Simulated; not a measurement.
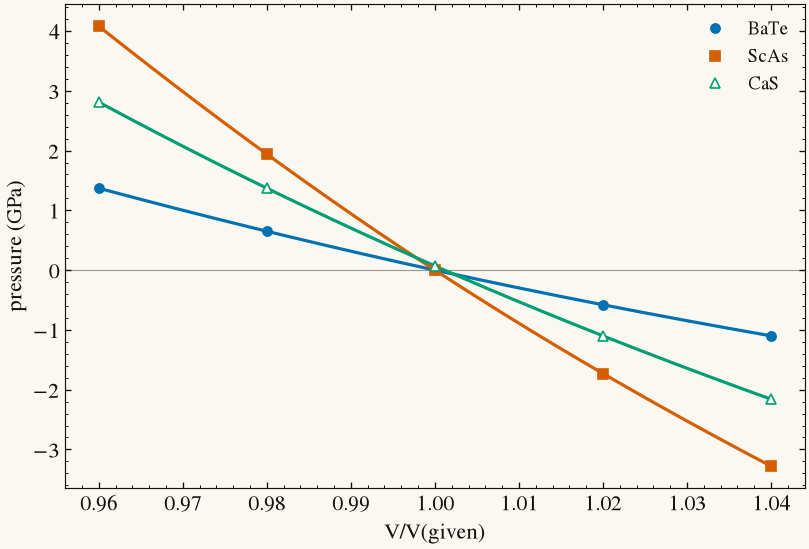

Computed with an electronic-structure code: plane-wave density functional theory, PAW datasets, Gaussian smearing 0.05 eV: equation of state, the given zero-pressure cell scaled in volume with shape and atoms relaxed (as far as symmetry leaves them free). Level: r2SCAN, no spin polarisation.

```json
{"setting": "exact exchange fraction", "value": "0"}
{"setting": "fraction rule", "value": "fixed"}
{"setting": "exchange screening", "value": "0 1/Å"}
{"setting": "wave cutoff", "value": "500 eV"}
```

Caption: Pressure against V/V(given), with one curve for each compound, for BaTe, CaS and ScAs (all in space group Fm-3m (No. 225)).

Settings that differ: BaTe: k mesh 6×6×6; ScAs: k mesh 8×8×8; CaS: k mesh 8×8×8; V(given) differs: BaTe 44.05 Å³/atom, ScAs 20.50 Å³/atom, CaS 23.07 Å³/atom.

For BaTe, the pressure falls from 1.37 GPa at V/V(given) 0.96 to −1.10 GPa at 1.04, and changes sign near 1.00. For ScAs, the pressure falls from 4.08 GPa at V/V(given) 0.96 to −3.28 GPa at 1.04, and changes sign near 1.00. For CaS, the pressure falls from 2.81 GPa at V/V(given) 0.96 to −2.16 GPa at 1.04, and changes sign near 1.00.

Keep in mind: no spin-orbit coupling, which matters for these elements (BaTe).

Run times: 15 of the runs behind this (r2SCAN single point; inputs of 2 atoms) took 1 to 1.7 s of wall time each (median 1.5 s), on 4 threads of Arm Neoverse N1 or Arm Neoverse V1. Launch command: `dft run input.yaml --threads 4 --pin off --max-ram 8192MiB --backend cpu --events-out ev --progress --plain --runs-dir out`. The hosts were shared, so the times are rough. The program was a development build.
